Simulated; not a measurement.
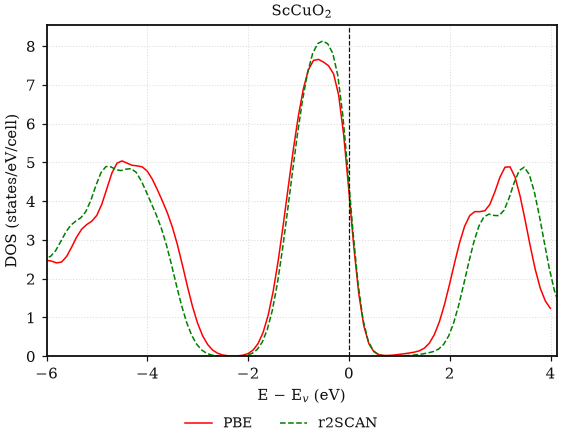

Total densities of states of ScCuO₂, space group R-3m, 4 atoms in the primitive cell, relaxed with r2SCAN, then under +1.5 % hydrostatic strain (a = 3.225 Å, c = 14.996 Å (hexagonal axes)), by two methods on the same cell. The DOS curves are built from the levels of the k mesh with Gaussians 0.55 eV wide, which also blur the band edges; ripples of that width can come from the mesh. Each is counted from its own valence-band top.

**What changes from one method to the other?**

PBE gives a gap of 0.73 eV and r2SCAN gives a gap of 1.15 eV.

Settings. PBE: built-in PAW set, no spin polarisation, no spin-orbit coupling, 10×10×10 k mesh, 420 eV cutoff, Fermi-Dirac smearing of 0.02 eV. r2SCAN: built-in PAW set, no spin polarisation, no spin-orbit coupling, 10×10×10 k mesh, 500 eV cutoff, fixed occupations.

Gaps are the smallest over all k points computed. The cell is at −2 GPa in PBE and −6 GPa in r2SCAN. LDA, GGA and most meta-GGA functionals understate gaps. The cell was built by a generator and needn't be a form met in nature. r2SCAN: the PAW data sets were made with another functional.

Wall times with 4 atoms in the input: PBE single point, 8.6 s; r2SCAN single point, 21 s. They ran on 2 threads of Arm Neoverse N1. Launch command: `dft run input.yaml --threads 2 --pin off --max-ram 2211MiB --backend cpu --events-out ev --progress --plain --runs-dir out`. Each time covers all that its run computed. The hosts were shared with other jobs. The program was a development build.
